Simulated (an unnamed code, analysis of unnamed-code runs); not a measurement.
# V_Sr under the (111) surface of SrCl2: energy against depth

How does the energy of V_Sr change with depth under the (111) face of SrCl2? Model: a cell of 36 host atoms with 1 Sr taken out, a symmetric slab with vacuum.

Calculated with the unnamed code; plane-wave PAW DFT, PBE; a slab with vacuum, neutral defects.

**1. The structure**

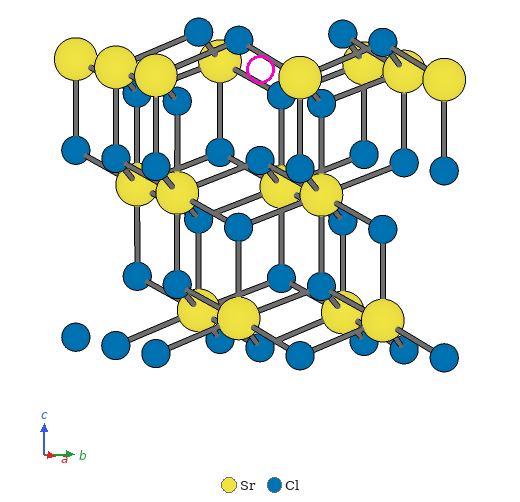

The starting structure, seen from the side, with the c axis up (strontium yellow, chlorine blue). A ring marks the centre wherever it is empty. Bonds to atoms that aren't drawn are left out. Some periodic images of atoms are drawn too.

The cell holds 35 atoms: 11 Sr and 24 Cl. Its edges and angles: a = 9.899 Å, b = 9.899 Å, c = 23.000 Å, α = 90.0°, β = 90.0°, γ = 60.0°. It derives from SrCl2 (space group Fm-3m), repeated 2×2×1. Vacuum lies along c. Nearest the centre at fractional (0.500, 0.501, 0.677): Cl34 at 3.03 Å, Cl17 at 3.03 Å, Cl26 at 3.03 Å, Cl31 at 3.04 Å, Cl24 at 3.07 Å, Cl6 at 3.07 Å, Cl15 at 3.07 Å, Sr10 at 4.95 Å.

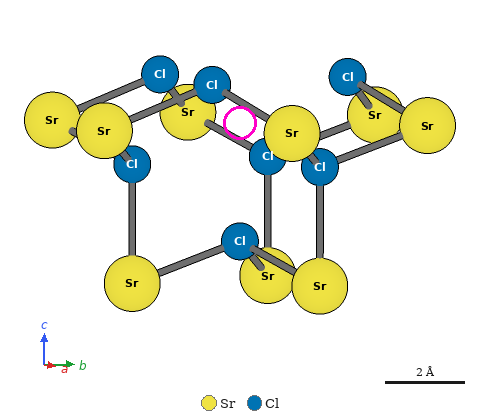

The atoms within 5 Å of the centre. A ring marks the centre wherever it is empty.

Coordinates:

```xyz
35
Lattice="9.8988 0.0000 0.0000 4.9494 8.5726 0.0000 0.0000 0.0000 23.0000" Properties=species:S:1:pos:R:3
Sr    0.0060    0.0103   15.5650
Sr    4.9567    2.8697    7.4260
Sr    2.4804    1.4400   11.4964
Cl    2.4832    1.4409    8.4450
Cl    0.0041    0.0108   12.5287
Cl    4.9549    2.8707   16.6905
Cl    4.9559    2.8701   10.4646
Cl    2.4794    1.4397   14.5460
Cl    0.0067    0.0114    6.3006
Sr    2.4789    4.2993   15.5636
Sr    7.4304    7.1559    7.4262
Sr    4.9563    5.7263   11.4953
Cl    4.9562    5.7256    8.4434
Cl    2.4796    4.2977   12.5284
Cl    7.4279    7.1564   16.6951
Cl    7.4287    7.1560   10.4649
Cl    4.9550    5.7269   14.5455
Cl    2.4787    4.2993    6.2993
Sr    4.9548    0.0130   15.5641
Sr    9.9044    2.8674    7.4279
Sr    7.4301    1.4389   11.4948
Cl    7.4276    1.4393    8.4434
Cl    4.9552    0.0121   12.5265
Cl    9.9043    2.8714   16.6933
Cl    9.9043    2.8668   10.4631
Cl    7.4300    1.4398   14.5469
Cl    4.9548    0.0087    6.2950
Sr   12.3768    7.1536    7.4275
Sr    9.9039    5.7258   11.4968
Cl    9.9017    5.7256    8.4473
Cl    7.4310    4.2967   12.5292
Cl   12.3783    7.1548   16.6941
Cl   12.3794    7.1534   10.4631
Cl    9.9037    5.7295   14.5466
Cl    7.4306    4.2966    6.2949
```

The cell's shortest repeat is 9.9 Å.

**2. The clean slab**

The slab is cut stoichiometric, symmetric and without a dipole, at the in-plane lattice of the database's bulk structure, and all its atoms relax. Miller indices refer to pymatgen's conventional standard cell, whose axes can be ordered otherwise than in the space-group symbol.

The input, slab/input.yaml:

```yaml
crystal:
  lattice:
    - [4.94939, 0.0, 0.0]
    - [2.474695, 4.286298, 0.0]
    - [0.0, 0.0, 23.0]
  atoms:
    - { symbol: Sr, position: [0.0, 0.0, 0.6757026] }
    - { symbol: Sr, position: [0.6666667, 0.6666667, 0.3242974] }
    - { symbol: Sr, position: [0.3333333, 0.3333333, 0.5] }
    - { symbol: Cl, position: [0.3333333, 0.3333333, 0.368223] }
    - { symbol: Cl, position: [0.0, 0.0, 0.5439257] }
    - { symbol: Cl, position: [0.6666667, 0.6666667, 0.7196283] }
    - { symbol: Cl, position: [0.6666667, 0.6666667, 0.4560743] }
    - { symbol: Cl, position: [0.3333333, 0.3333333, 0.631777] }
    - { symbol: Cl, position: [0.0, 0.0, 0.2803717] }
basis:
  ecutwfc: 420
  xc_grid: 2
hamiltonian:
  xc: pbe
kpoints:
  mp_grid: { grid: [4, 4, 1] }
scf:
  occupations: { method: fermi_dirac, width: 0.01 }
  max_iter: 80
relax:
  f_tol: 0.01
  max_steps: 100
  random_displacement: { amplitude: 0.03, seed: 643 }
output:
  forces: true
  eigenvalues: true
```

On the command line:

```sh
dft run input.yaml --threads 4 --pin off --max-ram 18841MiB --backend cpu --events-out ev --progress --plain --runs-dir out
```

Numbers of over 12 decimals in the logs are rounded to 6 here.

What it wrote:

```text
[... repeated set-up lines and file paths are left out, and long positions are rounded to six places ...]
The last accepted step is kept in <dir> (removed where the run ends without a failure and the disk answers)
Engine: dft, aarch64-unknown-linux-gnu
Pseudopotentials: kind: paw
Pseudopotential: Sr, paw, valence charge 10, recommended cutoff 420 eV (normal), Sr.paw
Pseudopotential: Cl, paw, valence charge 7, recommended cutoff 420 eV (normal), Cl.paw
Functional definition: PBE
  parameter kappa = 0.804
  parameter beta = 0.066725
  exchange = pbe_x(kappa = kappa, mu = beta*pi^2/3)
  correlation = pbe_c(beta = beta)
Crystal: 9 atoms, lattice volume = 487.935 Å³
Basis set: ecut = 420 eV, 9539 PW (Γ), exchange–correlation on 72×72×320 points (8 copies of the dense FFT grid, shifted against one another)
Bands: 45, of which v1, the nominal top of the filled ones, is band 36 counted from 1 (35 counted from 0)
Symmetry: 1 space group operations
k-points: 10 of 16 (time reversal used)
Non-local potential: Sr, projectors of the file, l = 0: 3, l = 1: 2, l = 2: 2
Non-local potential: Cl, projectors of the file, l = 0: 2, l = 1: 2, l = 2: 2
PAW form: soft (Blöchl's): semilocal exchange-correlation on the pseudo side does not see the compensation charge
PAW one-centre angular grid: Sr, 110 points (default); XC on 64 Gauss nodes
PAW one-centre angular grid: Cl, 110 points (default); XC on 64 Gauss nodes
Initial density: superposition of atomic densities (neutral atoms: chi_scale 0, normalization atom), corrected by the library's trained network
Initial wavefunctions: pseudopotential atomic-orbital guess
Functional: x = pbe(κ = 0.804, μ = 0.219515), c = pbe(β = 0.066725)
SCF iter   1: F=—  HF=-17131.720812 eV  |F-HF|=—  |Δ(HF+E_count)|=         —  Δρ=4.00e-4  dr2=1.15e-3  ethr=1.77e-3  ⟨swp⟩=16.0  Hψ=3141  notcnv=0
preconditioner: auto → Resta (q_TF=auto, 1.983 Å⁻¹)  ε∞=2.0  [insulator: Δε(μ)=5.128 eV  Ē_g=13.508 eV  σ=0.010 eV  W_gap=1.00  n_scr=68 (ndim 8)  ℏωp=13.7 eV  f_vac=0.470  D(μ)=0.00/eV (n_scr^D=0)  ε∞_Penn≈2.0  vacuum switching on, ρ_ref=1.3e-2 e/Å³]
SCF iter   2: F=—  HF=-17131.723904 eV  |F-HF|=—  |Δ(HF+E_count)|=   3.09e-3  Δρ=2.18e-4  dr2=3.28e-4  ethr=1.60e-6  ⟨swp⟩=4.2  Hψ=1356  notcnv=0  defer=29
SCF iter   3: F=—  HF=-17131.724240 eV  |F-HF|=—  |Δ(HF+E_count)|=   3.36e-4  Δρ=8.86e-5  dr2=3.80e-5  ethr=4.56e-7  ⟨swp⟩=3.1  Hψ=869  notcnv=0  defer=29
iter 4 did not close the SCF: its close was put off for the readings that it lacked (scf_convergence_deferred on its scf_iter line)
SCF iter   4: F=-17131.724300 eV  HF=-17131.724288 eV  |F-HF|=1.22e-5  |Δ(HF+E_count)|=   4.80e-5  Δρ=2.47e-5  dr2=2.31e-6  ethr=5.28e-8  ⟨swp⟩=2.1  Hψ=716  notcnv=0  defer=29
[...]
SCF 1 converged in 7 iterations: F = -17131.724301 eV  dr2 = 1.59e-9
[...]
relax step   1: F+E_penalty+E_count = -17131.72430098 eV  Δ(F+E_penalty+E_count) = +0.000e0 eV  max|allowed force component| = 2.450e-1 eV/Å  Δτ_max = 0.0000 Å  (7 SCF iters, dr2 threshold 2.50e-6 eV, accepted)
[...]
relax step   2: F+E_penalty+E_count = -17131.75826067 eV  Δ(F+E_penalty+E_count) = -3.396e-2 eV  max|allowed force component| = 1.352e-1 eV/Å  Δτ_max = 0.1367 Å  (7 SCF iters, dr2 threshold 3.75e-6 eV, accepted)
[...]
relax step   4: F+E_penalty+E_count = -17131.76298464 eV  Δ(F+E_penalty+E_count) = -2.509e-4 eV  max|allowed force component| = 3.629e-3 eV/Å  Δτ_max = 0.0080 Å  (5 SCF iters, accepted)
SCF converged after 5 iterations
Free energy (F): -17131.762985 eV
Harris-Foulkes:  -17131.762985 eV  (|F-HF|=9.42e-10)
Internal energy: -17131.762985 eV  (E = F + TS)
E sigma→0 (E₀):  -17131.762985 eV
Fermi energy:    0.739623 eV
--- Per-component energies (eV) ---
  E_band       = -789.821150
  E_kinetic    = 1699.989869
  E_local      = -22827.383426  (includes V_loc(G=0)·N_el)
  E_nonlocal   = 775.876002
  E_hartree    = 10442.953844
  E_xc         = -1164.782174
  E_vxc        = -1220.699568  (∫ρ·V_xc dr)
  E_paw        = -12039.916233  (= ΣΔE_a)
  E_vpaw       = -103.512591  (= ΣTr[D̂ρ^β])
  E_aug_tail   = 0.000537  (compensation charges beyond the density's cutoff)
  E_ewald      = 5981.498597
  E_smearing   = -0.000000  (= −TS)
  E_closure    = -0.000000  (closes the sum)
  Σ components = -17131.762985   (vs F -17131.762985, Δ=0.00e0)
--- Forces (eV/Å), atoms counted from 1 ---
  atom   1  Sr    -0.00057212     0.00064228     0.00149604
  atom   2  Sr    -0.00097239     0.00039220    -0.00125794
  atom   3  Sr    -0.00004588    -0.00016119    -0.00004479
  atom   4  Cl    -0.00021168     0.00032907     0.00362914
  atom   5  Cl     0.00041959    -0.00026979    -0.00055620
  atom   6  Cl     0.00012864    -0.00027522    -0.00115441
  atom   7  Cl     0.00063405    -0.00051913     0.00017205
  atom   8  Cl     0.00007556     0.00000920    -0.00338116
  atom   9  Cl     0.00054003    -0.00014464     0.00110181
  max |Σ_I F_I| component: 4.53e-6 eV/Å
--- Band table (eV; the first three rows and the last of 10) ---
  k-point 0: bands = ["-34.8785", "-34.8782", "-34.7647", "-17.0367", [... 37 left out ...] "4.6276", "4.6276", "4.7937", "4.7939"]
  k-point 1: bands = ["-34.8775", "-34.8773", "-34.7637", "-17.0187", [... 37 left out ...] "4.7028", "4.9508", "4.9760", "5.1455"]
  [... further k-points left out ...]
--- Relaxed structure (4 steps of the walk, 4 accepted, 0 SCFs on fresh bases) ---
  F+E_penalty+E_count = -17131.76298464 eV   max|allowed force component| = 3.629e-3 eV/Å
  atoms:
    - { symbol: Sr, position: [-0.000129, 0.002580, 0.676718] }
    - { symbol: Sr, position: [0.666623, 0.669233, 0.322901] }
    - { symbol: Sr, position: [0.332996, 0.336081, 0.499813] }
    - { symbol: Cl, position: [0.333194, 0.335934, 0.367109] }
    - { symbol: Cl, position: [-0.000342, 0.002736, 0.544697] }
    - { symbol: Cl, position: [0.666449, 0.669326, 0.725763] }
    - { symbol: Cl, position: [0.666320, 0.669411, 0.454931] }
    - { symbol: Cl, position: [0.333112, 0.335980, 0.632510] }
    - { symbol: Cl, position: [-0.000184, 0.002612, 0.273857] }
```

Run time: 18 s. Hardware: 4 threads of Arm Neoverse V2, shared host; peak memory 0.85 GiB; 66 s of CPU time.

Relaxation path:

```
step  energy less that of the first step (eV)  largest force component (eV/Å)
   1                                   0.0000                          0.2450
   2                                  -0.0340                          0.1352
   3                                  -0.0384                          0.0339
   4                                  -0.0387                          0.0036
```

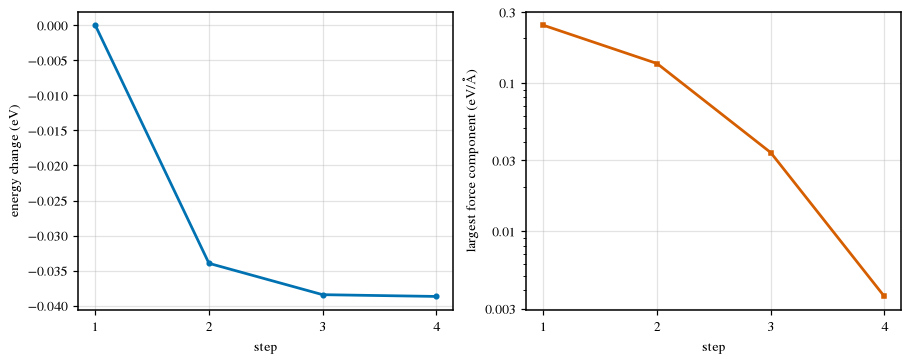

Energy and largest force along the relaxation.

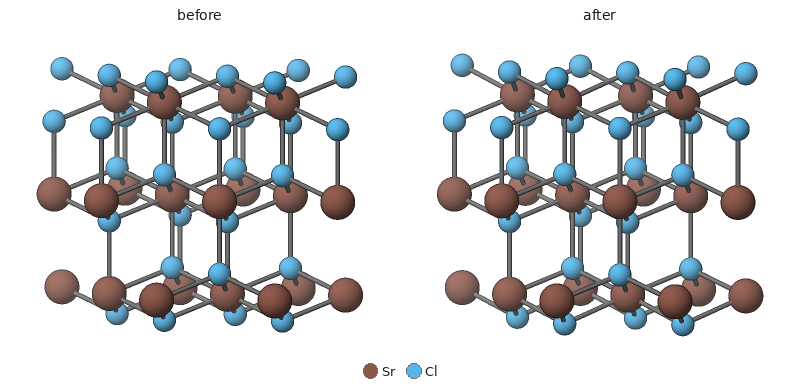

Before and after, at one scale.

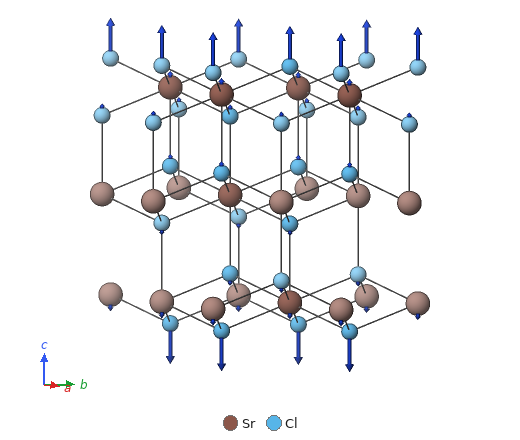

Displacements in the relaxation from the typed sites, exaggerated, the mean shift taken out; the longest in the cell stands for 0.15 Å. Some periodic images of atoms are drawn too.

The atoms that moved most (Å, from the sites as typed, ahead of the random displacement, the mean shift of all atoms taken out):

```csv
atom,dx,dy,dz,length
Cl9,0.000,0.000,-0.145,0.145
Cl6,0.000,0.000,0.145,0.145
Sr2,0.001,0.000,-0.028,0.028
Sr1,0.000,0.000,0.028,0.028
Cl5,0.000,0.000,0.022,0.022
Cl7,0.000,0.000,-0.022,0.022
Cl4,0.000,0.000,-0.021,0.021
Cl8,0.000,0.000,0.021,0.021
```

With the common shift taken out, atoms move by up to 0.15 Å from the bulk-cut sites, and by up to 0.15 Å along the normal.

On a dense mesh the slab's energy differs by under 1 meV an atom, so the sampling is kept; the layers are compared at one sampling, where most of this error should cancel, which was not tested.

**3. Does the supercell reconstruct?**

The clean supercell is relaxed from displaced atoms, since a reconstruction that only the larger cell allows would otherwise be counted to the defect.

The input, pristine.relax/input.yaml:

```yaml
crystal:
  lattice:
    - [9.89878, 0.0, 0.0]
    - [4.94939, 8.572596, 0.0]
    - [0.0, 0.0, 23.0]
  atoms:
    - { symbol: Sr, position: [-6.446e-05, 0.00128989, 0.67671814] }
    - { symbol: Sr, position: [0.33331142, 0.33461639, 0.32290142] }
    - { symbol: Sr, position: [0.16649785, 0.16804063, 0.49981285] }
    - { symbol: Cl, position: [0.16659683, 0.16796709, 0.36710899] }
[... 26 atom lines left out ...]
    - { symbol: Cl, position: [0.66659683, 0.66796709, 0.36710899] }
    - { symbol: Cl, position: [0.49982897, 0.50136791, 0.54469726] }
    - { symbol: Cl, position: [0.83322433, 0.83466309, 0.72576346] }
    - { symbol: Cl, position: [0.83315994, 0.83470557, 0.45493129] }
    - { symbol: Cl, position: [0.66655627, 0.66799016, 0.63251001] }
    - { symbol: Cl, position: [0.49990783, 0.501306, 0.27385745] }
basis:
  ecutwfc: 420
  xc_grid: 2
hamiltonian:
  xc: pbe
kpoints:
  mp_grid: { grid: [2, 2, 1] }
scf:
  occupations: { method: fermi_dirac, width: 0.01 }
  max_iter: 80
output:
  forces: true
relax:
  f_tol: 0.015
  max_steps: 80
  random_displacement: { amplitude: 0.05, seed: 652 }
```

What it wrote:

```text
[...]
Crystal: 36 atoms, lattice volume = 1951.740 Å³
Basis set: ecut = 420 eV, 38177 PW (Γ), exchange–correlation on 144×144×320 points (8 copies of the dense FFT grid, shifted against one another)
Bands: 180, of which v1, the nominal top of the filled ones, is band 144 counted from 1 (143 counted from 0)
Symmetry: 1 space group operations
k-points: 4
[...]
SCF iter   1: F=—  HF=-68526.905355 eV  |F-HF|=—  |Δ(HF+E_count)|=         —  Δρ=4.18e-4  dr2=5.59e-3  ethr=1.77e-3  ⟨swp⟩=16.8  Hψ=5201  notcnv=0  defer=18
[...]
SCF iter   6: F=-68526.923446 eV  HF=-68526.923446 eV  |F-HF|=2.94e-8  |Δ(HF+E_count)|=   7.67e-7  Δρ=1.69e-6  dr2=7.86e-8  ethr=1.89e-10  ⟨swp⟩=2.0  Hψ=2183  notcnv=0
SCF 1 converged in 6 iterations: F = -68526.923446 eV  dr2 = 7.86e-8
[...]
- { symbol: Cl, position: [0.166610, 0.168363, 0.632197] }
    - { symbol: Cl, position: [0.000123, 0.001747, 0.273700] }
    - { symbol: Sr, position: [-0.000229, 0.501935, 0.676440] }
    - { symbol: Sr, position: [0.333372, 0.835160, 0.322636] }
    - { symbol: Sr, position: [0.166814, 0.668391, 0.499555] }
    - { symbol: Cl, position: [0.166843, 0.668315, 0.366866] }
    - { symbol: Cl, position: [-6.404849747976282e-5, 0.501743, 0.544472] }
[...]
- { symbol: Sr, position: [0.499887, 0.001941, 0.676458] }
    - { symbol: Sr, position: [0.833432, 0.334902, 0.322714] }
    - { symbol: Sr, position: [0.666793, 0.168266, 0.499533] }
[...]
- { symbol: Sr, position: [0.500039, 0.501827, 0.676479] }
    - { symbol: Sr, position: [0.833206, 0.834891, 0.322696] }
    - { symbol: Sr, position: [0.666668, 0.668335, 0.499623] }
[...]
- { symbol: Cl, position: [0.833283, 0.835033, 0.725591] }
    - { symbol: Cl, position: [0.833475, 0.834868, 0.454676] }
    - { symbol: Cl, position: [0.666430, 0.668771, 0.632219] }
    - { symbol: Cl, position: [0.500160, 0.501620, 0.273450] }
[key lines of the parts left out:]
SCF converged after 3 iterations
Free energy (F): -68527.051852 eV
Fermi energy:    0.738895 eV
```

The job ended after 62 s (4 threads; peak memory 5.9 GiB; 3.9 min of CPU time).

Atoms end at most 0.00 Å from the small cell's positions, so the small cell's structure is at least a local minimum.

(Continued in part 2 of 3.)

[Logs are printed without paths, hosts, clocks, repeated set-up lines and the standing remarks that a program may print on its own settings, such as how far it seeks lower states.]

[Hosts, paths, dates, database ids (printed as entryN), source tags and the programs' standing remarks are cut or masked in the printed files.]

[Maps of the electrostatic potential energy from the unnamed code leave out the sawtooth potential of an applied field or a dipole correction, so their vacuum need not be flat.]
